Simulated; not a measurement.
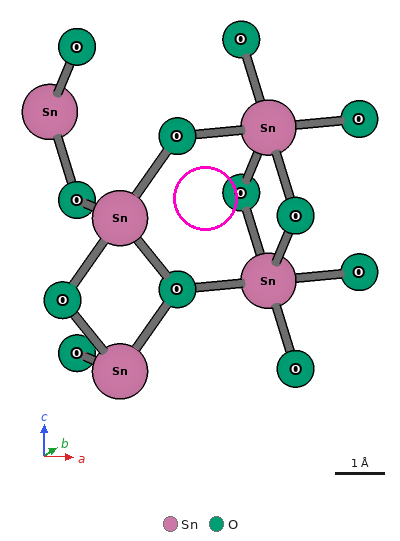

Perfect SnO2. Style: ball-and-stick. Shown: the atoms within 4.6 Å of one point, in a slice 3.4 Å thick across the line of sight, slightly off an axis.

All numbers below come from an electronic-structure code, DFT, PBEsol, PAW, plane waves. Set-up: plane-wave cutoff 420 eV; k-point mesh 1 × 1 × 1; mesh shifted by (0.25, 0.25, 0.25); no spin polarisation. Fermi-Dirac smearing of 0.01 eV. A uniform background neutralises the charged cell. The axes drawn are those of the host's conventional cell.

An extra zinc atom is put between the host's atoms (an interstitial) at the ringed place, in charge state +2. The supercell has 72 sites, and the atoms are relaxed at the host's cell.

**How do the neighbours respond?**

The Zn atom starts at a place that has, in the undisturbed host, about 1 O at 1.50 Å around it and ends with 6 O at 1.90 to 2.20 Å. Of the host's atoms, a tin atom moves furthest from its site, by 0.29 Å. The Zn atom itself moves about 1.70 Å from where it was put, the exact value depending on how a shift of the host is counted.

The relaxed defect, seen from the same direction:

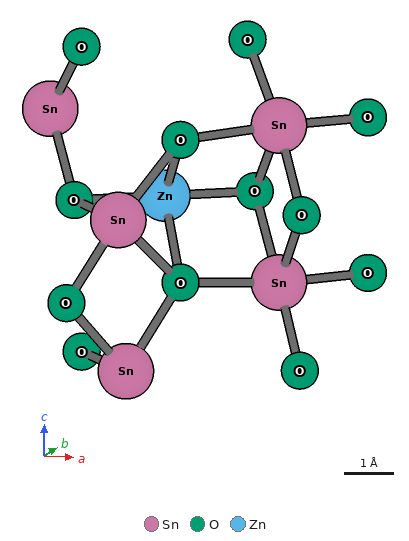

Limits of the set-up: the cell is charged, on a uniform background, and energies carry no finite-size correction.

The PBEsol relaxation behind this (73 atoms in its input) took 20 s of wall time on one NVIDIA GB300 GPU, with 8 threads of Arm Neoverse V2. The command was `dft run in.yaml --threads 8 --pin off --max-ram 118750MiB --runs-dir r --events-out ev --progress --plain --backend cuda --devices 0,`. The machine was shared, and the program was a development build.
